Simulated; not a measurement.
System: BN, space group P6_3mc (No. 186) (cell built by us, not taken from a database).

Input of the run:
```
crystal:
  lattice:
    - [2.5585553649, 0.0, 0.0]
    - [-1.2792776824, 2.215773943, 0.0]
    - [0.0, 0.0, 8.4091843599]
  atoms:
    - { symbol: B, position: [0.0, 0.0, 0.0933732173] }
    - { symbol: B, position: [0.0, 0.0, 0.5933732173] }
    - { symbol: B, position: [0.3333333333, 0.6666666667, 0.3440583362] }
    - { symbol: B, position: [0.6666666667, 0.3333333333, 0.8440583362] }
    - { symbol: "N", position: [0.0, 0.0, 0.4067451358] }
    - { symbol: "N", position: [0.0, 0.0, 0.9067451358] }
    - { symbol: "N", position: [0.3333333333, 0.6666666667, 0.1558233107] }
    - { symbol: "N", position: [0.6666666667, 0.3333333333, 0.6558233107] }
basis:
  ecutwfc: 420
kpoints:
  mp_grid: { grid: [12, 12, 4] }
hamiltonian:
  xc: pbe
scf:
  occupations: { method: fixed }
output:
  eigenvalues: true
phonons:
  method: dfpt
  dielectric: true
  rigid_motions: translations
  eigenvectors: true
```

Command:
```bash
dft run input.yaml --threads 1 --pin off --max-ram 2560MiB --backend cpu --events-out ev --progress --plain --runs-dir out
```

Computed with an electronic-structure code: harmonic phonon frequencies at the zone centre with atoms at rest in the given cell, without the long-range term of polar modes, the three translations left out, imaginary frequencies are negative; plane waves with PAW datasets, Γ-centred k mesh. Level: PBE, no spin polarisation.

- wave cutoff: 420 eV
- k mesh: 12×12×4
- occupations: fixed
- pressure: 0 GPa
- phonon method: linear response

Describe the result: the zone-centre optical phonon frequencies (the three acoustic modes are left out).

No frequency is imaginary, so the structure is stable to these displacements (zone-boundary modes weren't tested here). The highest mode lies at 1224.5 cm⁻¹ (without the field of polar modes). The optical modes lie at 339.9 (×2), 349.7 (×2), 477.3 (×2), 619.2, 626.3, 949.6, 953.8 (×2), 982.9 (×2), 1004.2 (×2), 1018.6, 1034.3 (×2), 1115.8, 1209.6, 1224.5 cm⁻¹.

```csv
frequency (cm⁻¹)
339.9
339.9
349.7
349.7
477.3
477.3
619.2
626.3
949.6
953.8
953.8
982.9
982.9
1004.2
1004.2
1018.6
1034.3
1034.3
1115.8
1209.6
1224.5
```

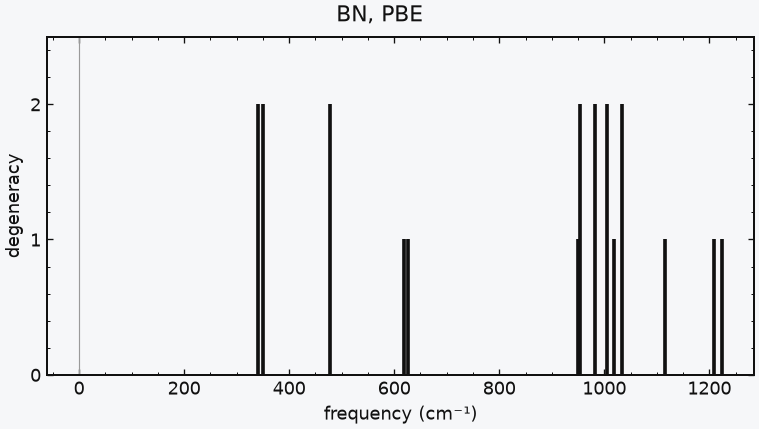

Run time: the PBE phonon run behind this took 3.5 min of wall time on one thread of Arm Neoverse V1, with a peak memory of 1 GiB. The host was shared, so the time is rough. The program was a development build.
